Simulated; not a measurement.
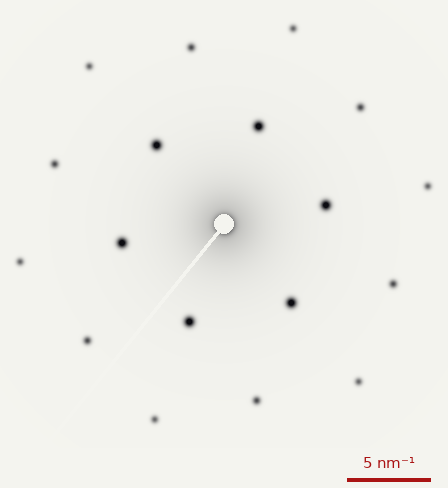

Simulated selected-area electron diffraction pattern (80 kV, kinematic approximation, thin crystal, B = 1 Å² for all atoms).

It belongs to Zr, space group Fm-3m (No. 225), a = 4.53 Å. Structure: the end point of a relaxation with the program, DFT PBE, scalar-relativistic, plane waves, PAW; the starting structure was generated, so it need not be a known form of this composition.

> Which low-index zone axis gives this pattern?

The spots form a hexagonal net with both shortest vectors at d = 1.60 Å, 60.0° apart. They index as -2 2 0 and -2 0 2, so the zone axis is [111] (or an equivalent direction of <111>).

> Which reflections of this zone are missing, and why?

The lattice centring (F) removes all reflections that break h + k = 2n, h + l = 2n.

> List the strongest reflections.

Strongest reflections with d > 0.80 Å, one of each family (|F|² from tabulated Gaussian fits of the electron scattering factors, times a small damping for the curvature of the Ewald sphere):

| hkl | d (Å) | I (strongest = 100) |
| --- | --- | --- |
| 2 0 -2 | 1.600 | 100 |
| 4 -2 -2 | 0.924 | 16 |
| 4 0 -4 | 0.800 | 9 |

Timing: the PBE cell relaxation behind this took 12 s of wall time on one thread (processor not recorded). The program was a development build.
